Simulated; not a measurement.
## Molecular dynamics of ZnO (part 2 of 2)

The same run, continued: ZnO (P1, 8 atoms in the cell); DFT, PBE, plane waves, PAW, no spin polarisation; cutoff 420 eV, 3×4×3 k-mesh, Fermi–Dirac smearing of 0.05 eV. The structure is a deliberately distorted cell.

Geometry of the input (Å; fractional positions):
```
4.9623  2.8639  0.0026
-1.6540  2.8637  -0.0076
0.0082  -0.0094  5.3110
Zn 0.1565  0.5618  0.0349
Zn 0.6689  0.9441  0.9688
Zn 0.3481  0.9794  0.5387
Zn 0.8178  0.4493  0.5327
O  0.1533  0.5560  0.3771
O  0.6675  0.0023  0.3450
O  0.3525  0.0202  0.8751
O  0.8445  0.4999  0.9301
```

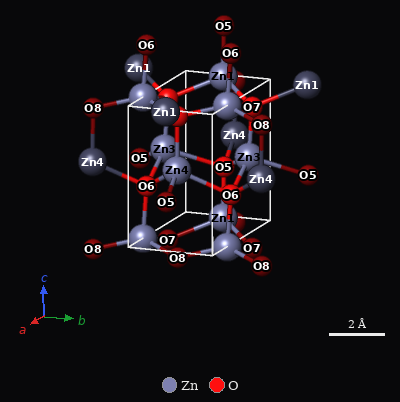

Figure 1. The geometry at step 10 of the log (ball-and-stick view of the cell of the calculation, seen slightly off an axis; neighbours outside the cell are drawn fainter; atoms are numbered from 1 in the order of the input).

## File md.tsv, continued
```
8	8.000000	-1.5546227130e4	7.7284679376e-1	-1.5545454283e4	854.1442	2	nan	nan	nan	nan	nan	nan	nan	nan	nan	nan	nan	nan	nan	nan	nan	nan	nan	0.0000000000e0
9	9.000000	-1.5546316180e4	8.6178229863e-1	-1.5545454398e4	952.4351	4	nan	nan	nan	nan	nan	nan	nan	nan	nan	nan	nan	nan	nan	nan	nan	nan	nan	0.0000000000e0
10	10.000000	-1.5546404169e4	9.4966461940e-1	-1.5545454504e4	1049.5619	10	nan	nan	nan	nan	nan	nan	nan	nan	nan	nan	nan	nan	nan	nan	nan	nan	nan	0.0000000000e0
11	11.000000	-1.5546489263e4	1.0346615961e0	-1.5545454602e4	1143.4999	3	nan	nan	nan	nan	nan	nan	nan	nan	nan	nan	nan	nan	nan	nan	nan	nan	nan	0.0000000000e0
12	12.000000	-1.5546569768e4	1.1150778980e0	-1.5545454690e4	1232.3754	3	nan	nan	nan	nan	nan	nan	nan	nan	nan	nan	nan	nan	nan	nan	nan	nan	nan	0.0000000000e0
13	13.000000	-1.5546644131e4	1.1893606554e0	-1.5545454770e4	1314.4721	4	nan	nan	nan	nan	nan	nan	nan	nan	nan	nan	nan	nan	nan	nan	nan	nan	nan	0.0000000000e0
14	14.000000	-1.5546710951e4	1.2561107877e0	-1.5545454840e4	1388.2438	3	nan	nan	nan	nan	nan	nan	nan	nan	nan	nan	nan	nan	nan	nan	nan	nan	nan	0.0000000000e0
15	15.000000	-1.5546768998e4	1.3140997410e0	-1.5545454898e4	1452.3328	3	nan	nan	nan	nan	nan	nan	nan	nan	nan	nan	nan	nan	nan	nan	nan	nan	nan	0.0000000000e0
16	16.000000	-1.5546817237e4	1.3622929487e0	-1.5545454944e4	1505.5955	3	nan	nan	nan	nan	nan	nan	nan	nan	nan	nan	nan	nan	nan	nan	nan	nan	nan	0.0000000000e0
17	17.000000	-1.5546854854e4	1.3998804452e0	-1.5545454973e4	1547.1370	3	nan	nan	nan	nan	nan	nan	nan	nan	nan	nan	nan	nan	nan	nan	nan	nan	nan	0.0000000000e0
18	18.000000	-1.5546881294e4	1.4263082783e0	-1.5545454986e4	1576.3448	3	nan	nan	nan	nan	nan	nan	nan	nan	nan	nan	nan	nan	nan	nan	nan	nan	nan	0.0000000000e0
19	19.000000	-1.5546896288e4	1.4413097447e0	-1.5545454979e4	1592.9243	4	nan	nan	nan	nan	nan	nan	nan	nan	nan	nan	nan	nan	nan	nan	nan	nan	nan	0.0000000000e0
20	20.000000	-1.5546899883e4	1.4449315845e0	-1.5545454952e4	1596.9271	9	nan	nan	nan	nan	nan	nan	nan	nan	nan	nan	nan	nan	nan	nan	nan	nan	nan	0.0000000000e0
```

## Trajectory as extended XYZ (Å, eV, eV/Å), 21 frames, from step=0 to step=20
```
8
Lattice="4.9623 2.8639 0.0026 -1.6540 2.8637 -0.0076 0.0082 -0.0094 5.3110" Properties=species:S:1:pos:R:3:forces:R:3 step=0 time_fs=0.0 energy=-15545.72482 temperature=300.0
Zn   -0.1522    2.0569    0.1815    1.1689   0.5347  -1.1246
Zn    1.7656    4.6101    5.1399   -1.4855   1.3272   1.4089
Zn    0.1118    3.7965    2.8543   -0.3046  -0.0187  -3.0800
Zn    3.3194    3.6237    2.8278    0.2566   0.7633  -1.1597
O    -0.1560    2.0277    1.9990    0.3986  -0.4094   2.3521
O     3.3112    1.9149    1.8339   -0.1480  -0.3982   2.0556
O     1.7231    1.0591    4.6482   -1.1020  -0.1959   1.9618
O     3.3715    3.8412    4.9380    1.2160  -1.6031  -2.4142
8
Lattice="4.9623 2.8639 0.0026 -1.6540 2.8637 -0.0076 0.0082 -0.0094 5.3110" Properties=species:S:1:pos:R:3:forces:R:3 step=1 time_fs=1.0 energy=-15545.74822 temperature=325.8
Zn   -0.1499    2.0544    0.1808    1.1365   0.5088  -1.1011
Zn    1.7627    4.6073    5.1418   -1.3543   1.3317   1.3877
Zn    0.1113    3.7992    2.8544   -0.3034  -0.0112  -2.9823
Zn    3.3207    3.6271    2.8261    0.2417   0.7177  -1.1658
O    -0.1581    2.0288    2.0009    0.4049  -0.4024   2.3159
O     3.3116    1.9107    1.8297   -0.1518  -0.3543   2.1349
O     1.7249    1.0622    4.6543   -1.1904  -0.2475   1.8093
O     3.3709    3.8378    4.9363    1.2169  -1.5428  -2.3986
8
Lattice="4.9623 2.8639 0.0026 -1.6540 2.8637 -0.0076 0.0082 -0.0094 5.3110" Properties=species:S:1:pos:R:3:forces:R:3 step=2 time_fs=2.0 energy=-15545.78641 temperature=367.9
Zn   -0.1473    2.0520    0.1799    1.1004   0.4787  -1.0562
Zn    1.7595    4.6047    5.1438   -1.1998   1.3252   1.3674
Zn    0.1106    3.8018    2.8541   -0.3041   0.0012  -2.8579
Zn    3.3220    3.6307    2.8242    0.2267   0.6749  -1.1667
O    -0.1600    2.0297    2.0042    0.4113  -0.3989   2.2478
O     3.3120    1.9064    1.8268   -0.1521  -0.3143   2.1978
O     1.7259    1.0651    4.6614   -1.2761  -0.2997   1.6351
O     3.3710    3.8333    4.9331    1.1938  -1.4671  -2.3673
8
Lattice="4.9623 2.8639 0.0026 -1.6540 2.8637 -0.0076 0.0082 -0.0094 5.3110" Properties=species:S:1:pos:R:3:forces:R:3 step=3 time_fs=3.0 energy=-15545.83798 temperature=424.8
Zn   -0.1446    2.0497    0.1789    1.0607   0.4451  -0.9922
Zn    1.7561    4.6023    5.1460   -1.0259   1.3085   1.3482
Zn    0.1100    3.8045    2.8534   -0.3067   0.0176  -2.7119
Zn    3.3234    3.6344    2.8222    0.2114   0.6345  -1.1626
O    -0.1616    2.0304    2.0089    0.4182  -0.3987   2.1503
O     3.3123    1.9019    1.8252   -0.1487  -0.2779   2.2432
O     1.7262    1.0678    4.6695   -1.3572  -0.3516   1.4453
O     3.3718    3.8280    4.9285    1.1483  -1.3776  -2.3203
8
Lattice="4.9623 2.8639 0.0026 -1.6540 2.8637 -0.0076 0.0082 -0.0094 5.3110" Properties=species:S:1:pos:R:3:forces:R:3 step=4 time_fs=4.0 energy=-15545.90112 temperature=494.4
Zn   -0.1417    2.0474    0.1777    1.0176   0.4086  -0.9121
Zn    1.7526    4.6000    5.1484   -0.8374   1.2825   1.3303
Zn    0.1093    3.8071    2.8522   -0.3113   0.0372  -2.5497
Zn    3.3248    3.6381    2.8200    0.1957   0.5961  -1.1537
O    -0.1630    2.0308    2.0149    0.4261  -0.4013   2.0267
O     3.3126    1.8972    1.8249   -0.1417  -0.2450   2.2701
O     1.7256    1.0703    4.6785   -1.4317  -0.4020   1.2462
O     3.3734    3.8219    4.9225    1.0828  -1.2762  -2.2577
8
Lattice="4.9623 2.8639 0.0026 -1.6540 2.8637 -0.0076 0.0082 -0.0094 5.3110" Properties=species:S:1:pos:R:3:forces:R:3 step=5 time_fs=5.0 energy=-15545.97379 temperature=574.6
Zn   -0.1387    2.0452    0.1764    0.9713   0.3695  -0.8194
Zn    1.7490    4.5980    5.1511   -0.6399   1.2481   1.3135
Zn    0.1085    3.8098    2.8507   -0.3181   0.0592  -2.3765
Zn    3.3262    3.6420    2.8176    0.1793   0.5593  -1.1406
O    -0.1642    2.0310    2.0221    0.4354  -0.4061   1.8809
O     3.3127    1.8923    1.8260   -0.1313  -0.2150   2.2777
O     1.7242    1.0726    4.6882   -1.4971  -0.4499   1.0438
O     3.3755    3.8150    4.9151    1.0004  -1.1652  -2.1794
8
Lattice="4.9623 2.8639 0.0026 -1.6540 2.8637 -0.0076 0.0082 -0.0094 5.3110" Properties=species:S:1:pos:R:3:forces:R:3 step=6 time_fs=6.0 energy=-15546.05381 temperature=662.9
Zn   -0.1355    2.0430    0.1749    0.9220   0.3285  -0.7178
Zn    1.7453    4.5962    5.1539   -0.4391   1.2063   1.2975
Zn    0.1077    3.8125    2.8488   -0.3274   0.0827  -2.1971
Zn    3.3276    3.6459    2.8150    0.1622   0.5234  -1.1238
O    -0.1651    2.0310    2.0304    0.4466  -0.4124   1.7173
O     3.3127    1.8874    1.8285   -0.1175  -0.1876   2.2656
O     1.7218    1.0746    4.6986   -1.5509  -0.4940   0.8437
O     3.3783    3.8074    4.9064    0.9042  -1.0467  -2.0854
8
Lattice="4.9623 2.8639 0.0026 -1.6540 2.8637 -0.0076 0.0082 -0.0094 5.3110" Properties=species:S:1:pos:R:3:forces:R:3 step=7 time_fs=7.0 energy=-15546.13898 temperature=756.9
Zn   -0.1322    2.0409    0.1734    0.8697   0.2857  -0.6109
Zn    1.7415    4.5945    5.1569   -0.2408   1.1582   1.2821
Zn    0.1069    3.8152    2.8466   -0.3395   0.1067  -2.0155
Zn    3.3291    3.6499    2.8123    0.1440   0.4881  -1.1040
O    -0.1657    2.0307    2.0398    0.4600  -0.4197   1.5402
O     3.3127    1.8823    1.8324   -0.1007  -0.1624   2.2337
O     1.7186    1.0763    4.7095   -1.5905  -0.5334   0.6504
O     3.3817    3.7992    4.8964    0.7977  -0.9233  -1.9759
8
Lattice="4.9623 2.8639 0.0026 -1.6540 2.8637 -0.0076 0.0082 -0.0094 5.3110" Properties=species:S:1:pos:R:3:forces:R:3 step=8 time_fs=8.0 energy=-15546.22713 temperature=854.1
Zn   -0.1287    2.0389    0.1717    0.8147   0.2418  -0.5022
Zn    1.7377    4.5930    5.1601   -0.0504   1.1048   1.2667
Zn    0.1060    3.8179    2.8442   -0.3546   0.1304  -1.8350
Zn    3.3306    3.6540    2.8094    0.1247   0.4531  -1.0822
O    -0.1660    2.0301    2.0501    0.4759  -0.4271   1.3539
O     3.3126    1.8771    1.8376   -0.0809  -0.1389   2.1822
O     1.7143    1.0777    4.7207   -1.6136  -0.5671   0.4677
O     3.3855    3.7904    4.8853    0.6843  -0.7970  -1.8510
8
Lattice="4.9623 2.8639 0.0026 -1.6540 2.8637 -0.0076 0.0082 -0.0094 5.3110" Properties=species:S:1:pos:R:3:forces:R:3 step=9 time_fs=9.0 energy=-15546.31618 temperature=952.4
Zn   -0.1252    2.0368    0.1700    0.7568   0.1972  -0.3950
Zn    1.7338    4.5917    5.1635    0.1272   1.0470   1.2507
Zn    0.1050    3.8206    2.8414   -0.3732   0.1529  -1.6587
Zn    3.3321    3.6581    2.8063    0.1040   0.4178  -1.0589
O    -0.1660    2.0293    2.0612    0.4946  -0.4336   1.1626
O     3.3125    1.8719    1.8441   -0.0585  -0.1166   2.1117
O     1.7091    1.0787    4.7323   -1.6179  -0.5943   0.2985
O     3.3897    3.7811    4.8731    0.5669  -0.6702  -1.7109
8
Lattice="4.9623 2.8639 0.0026 -1.6540 2.8637 -0.0076 0.0082 -0.0094 5.3110" Properties=species:S:1:pos:R:3:forces:R:3 step=10 time_fs=10.0 energy=-15546.40417 temperature=1049.6
Zn   -0.1215    2.0348    0.1682    0.6964   0.1522  -0.2914
Zn    1.7300    4.5905    5.1670    0.2881   0.9857   1.2337
Zn    0.1040    3.8233    2.8384   -0.3955   0.1733  -1.4882
Zn    3.3336    3.6623    2.8031    0.0817   0.3820  -1.0354
O    -0.1658    2.0282    2.0730    0.5163  -0.4387   0.9697
O     3.3124    1.8665    1.8519   -0.0336  -0.0950   2.0228
O     1.7030    1.0794    4.7440   -1.6019  -0.6146   0.1447
O     3.3943    3.7714    4.8598    0.4485  -0.5450  -1.5560
8
Lattice="4.9623 2.8639 0.0026 -1.6540 2.8637 -0.0076 0.0082 -0.0094 5.3110" Properties=species:S:1:pos:R:3:forces:R:3 step=11 time_fs=11.0 energy=-15546.48926 temperature=1143.5
Zn   -0.1177    2.0329    0.1664    0.6333   0.1075  -0.1937
Zn    1.7263    4.5894    5.1708    0.4293   0.9220   1.2152
Zn    0.1029    3.8261    2.8352   -0.4219   0.1910  -1.3250
Zn    3.3351    3.6666    2.7998    0.0579   0.3455  -1.0125
O    -0.1652    2.0269    2.0855    0.5410  -0.4413   0.7784
O     3.3122    1.8611    1.8609   -0.0065  -0.0737   1.9169
O     1.6958    1.0797    4.7558   -1.5642  -0.6277   0.0072
O     3.3991    3.7614    4.8455    0.3312  -0.4232  -1.3865
8
Lattice="4.9623 2.8639 0.0026 -1.6540 2.8637 -0.0076 0.0082 -0.0094 5.3110" Properties=species:S:1:pos:R:3:forces:R:3 step=12 time_fs=12.0 energy=-15546.56977 temperature=1232.4
Zn   -0.1139    2.0309    0.1646    0.5675   0.0636  -0.1033
Zn    1.7225    4.5885    5.1747    0.5486   0.8566   1.1947
Zn    0.1018    3.8289    2.8317   -0.4525   0.2051  -1.1701
Zn    3.3367    3.6709    2.7962    0.0324   0.3080  -0.9913
O    -0.1643    2.0253    2.0983    0.5688  -0.4409   0.5915
O     3.3120    1.8557    1.8711    0.0226  -0.0521   1.7951
O     1.6877    1.0797    4.7676   -1.5043  -0.6338  -0.1137
O     3.4042    3.7511    4.8305    0.2170  -0.3066  -1.2031
8
Lattice="4.9623 2.8639 0.0026 -1.6540 2.8637 -0.0076 0.0082 -0.0094 5.3110" Properties=species:S:1:pos:R:3:forces:R:3 step=13 time_fs=13.0 energy=-15546.64413 temperature=1314.5
Zn   -0.1099    2.0290    0.1627    0.4989   0.0211  -0.0210
Zn    1.7189    4.5878    5.1788    0.6453   0.7906   1.1718
Zn    0.1006    3.8317    2.8281   -0.4877   0.2151  -1.0237
Zn    3.3382    3.6753    2.7926    0.0052   0.2696  -0.9727
O    -0.1631    2.0234    2.1116    0.5996  -0.4367   0.4111
O     3.3118    1.8502    1.8823    0.0535  -0.0298   1.6592
O     1.6788    1.0792    4.7794   -1.4222  -0.6333  -0.2184
O     3.4093    3.7407    4.8147    0.1073  -0.1967  -1.0063
8
Lattice="4.9623 2.8639 0.0026 -1.6540 2.8637 -0.0076 0.0082 -0.0094 5.3110" Properties=species:S:1:pos:R:3:forces:R:3 step=14 time_fs=14.0 energy=-15546.71095 temperature=1388.2
Zn   -0.1059    2.0270    0.1609    0.4275  -0.0191   0.0527
Zn    1.7154    4.5871    5.1831    0.7193   0.7247   1.1462
Zn    0.0993    3.8346    2.8244   -0.5275   0.2205  -0.8861
Zn    3.3398    3.6797    2.7888   -0.0234   0.2303  -0.9578
O    -0.1615    2.0213    2.1250    0.6333  -0.4283   0.2388
O     3.3117    1.8447    1.8946    0.0861  -0.0065   1.5108
O     1.6689    1.0784    4.7910   -1.3184  -0.6269  -0.3077
O     3.4146    3.7301    4.7983    0.0032  -0.0947  -0.7969
8
Lattice="4.9623 2.8639 0.0026 -1.6540 2.8637 -0.0076 0.0082 -0.0094 5.3110" Properties=species:S:1:pos:R:3:forces:R:3 step=15 time_fs=15.0 energy=-15546.76900 temperature=1452.3
Zn   -0.1018    2.0251    0.1590    0.3529  -0.0564   0.1178
Zn    1.7120    4.5866    5.1875    0.7715   0.6600   1.1178
Zn    0.0980    3.8375    2.8205   -0.5719   0.2208  -0.7572
Zn    3.3413    3.6841    2.7848   -0.0535   0.1901  -0.9472
O    -0.1595    2.0189    2.1387    0.6695  -0.4152   0.0759
O     3.3116    1.8393    1.9077    0.1201   0.0182   1.3518
O     1.6583    1.0772    4.8024   -1.1941  -0.6157  -0.3829
O     3.4198    3.7195    4.7814   -0.0945  -0.0018  -0.5760
8
Lattice="4.9623 2.8639 0.0026 -1.6540 2.8637 -0.0076 0.0082 -0.0094 5.3110" Properties=species:S:1:pos:R:3:forces:R:3 step=16 time_fs=16.0 energy=-15546.81724 temperature=1505.6
Zn   -0.0977    2.0231    0.1572    0.2749  -0.0899   0.1747
Zn    1.7087    4.5861    5.1922    0.8037   0.5973   1.0863
Zn    0.0966    3.8404    2.8165   -0.6208   0.2157  -0.6366
Zn    3.3428    3.6886    2.7808   -0.0847   0.1492  -0.9416
O    -0.1571    2.0162    2.1523    0.7079  -0.3973  -0.0767
O     3.3116    1.8338    1.9217    0.1553   0.0446   1.1842
O     1.6469    1.0756    4.8136   -1.0510  -0.6010  -0.4454
O     3.4250    3.7089    4.7642   -0.1854   0.0814  -0.3448
8
Lattice="4.9623 2.8639 0.0026 -1.6540 2.8637 -0.0076 0.0082 -0.0094 5.3110" Properties=species:S:1:pos:R:3:forces:R:3 step=17 time_fs=17.0 energy=-15546.85485 temperature=1547.1
Zn   -0.0935    2.0211    0.1554    0.1933  -0.1188   0.2240
Zn    1.7055    4.5857    5.1969    0.8179   0.5374   1.0516
Zn    0.0950    3.8433    2.8125   -0.6740   0.2051  -0.5242
Zn    3.3444    3.6930    2.7765   -0.1165   0.1080  -0.9414
O    -0.1543    2.0133    2.1660    0.7479  -0.3745  -0.2183
O     3.3116    1.8283    1.9364    0.1915   0.0728   1.0101
O     1.6349    1.0737    4.8246   -0.8909  -0.5843  -0.4969
O     3.4300    3.6983    4.7468   -0.2693   0.1542  -0.1049
8
Lattice="4.9623 2.8639 0.0026 -1.6540 2.8637 -0.0076 0.0082 -0.0094 5.3110" Properties=species:S:1:pos:R:3:forces:R:3 step=18 time_fs=18.0 energy=-15546.88129 temperature=1576.3
Zn   -0.0893    2.0191    0.1536    0.1077  -0.1422   0.2663
Zn    1.7024    4.5855    5.2019    0.8167   0.4809   1.0139
Zn    0.0934    3.8463    2.8083   -0.7310   0.1891  -0.4194
Zn    3.3459    3.6975    2.7722   -0.1486   0.0668  -0.9467
O    -0.1510    2.0102    2.1794    0.7888  -0.3471  -0.3486
O     3.3118    1.8229    1.9517    0.2284   0.1031   0.8314
O     1.6224    1.0714    4.8352   -0.7159  -0.5669  -0.5390
O     3.4349    3.6878    4.7293   -0.3461   0.2164   0.1419
8
Lattice="4.9623 2.8639 0.0026 -1.6540 2.8637 -0.0076 0.0082 -0.0094 5.3110" Properties=species:S:1:pos:R:3:forces:R:3 step=19 time_fs=19.0 energy=-15546.89629 temperature=1592.9
Zn   -0.0851    2.0171    0.1519    0.0178  -0.1594   0.3026
Zn    1.6994    4.5852    5.2069    0.8028   0.4284   0.9732
Zn    0.0917    3.8493    2.8041   -0.7912   0.1678  -0.3218
Zn    3.3474    3.7021    2.7677   -0.1802   0.0259  -0.9569
O    -0.1473    2.0069    2.1927    0.8297  -0.3155  -0.4675
O     3.3122    1.8176    1.9675    0.2656   0.1354   0.6504
O     1.6094    1.0687    4.8455   -0.5286  -0.5506  -0.5732
O     3.4396    3.6775    4.7119   -0.4160   0.2681   0.3933
8
Lattice="4.9623 2.8639 0.0026 -1.6540 2.8637 -0.0076 0.0082 -0.0094 5.3110" Properties=species:S:1:pos:R:3:forces:R:3 step=20 time_fs=20.0 energy=-15546.89988 temperature=1596.9
Zn   -0.0808    2.0151    0.1502   -0.0766  -0.1698   0.3337
Zn    1.6966    4.5851    5.2122    0.7790   0.3802   0.9297
Zn    0.0898    3.8524    2.7998   -0.8537   0.1416  -0.2311
Zn    3.3488    3.7066    2.7630   -0.2106  -0.0142  -0.9715
O    -0.1431    2.0034    2.2057    0.8697  -0.2802  -0.5751
O     3.3126    1.8123    1.9837    0.3026   0.1695   0.4689
O     1.5961    1.0658    4.8555   -0.3312  -0.5367  -0.6012
O     3.4441    3.6673    4.6947   -0.4792   0.3095   0.6466
```

Timing: the run behind this (8 atoms in its input) took 1.9 min on 2 threads (processor not recorded). Command: `dft run input.yaml --threads 2 --pin off --max-ram 2560MiB --backend cpu --events-out ev --progress --plain --runs-dir out`. The program was a development build.
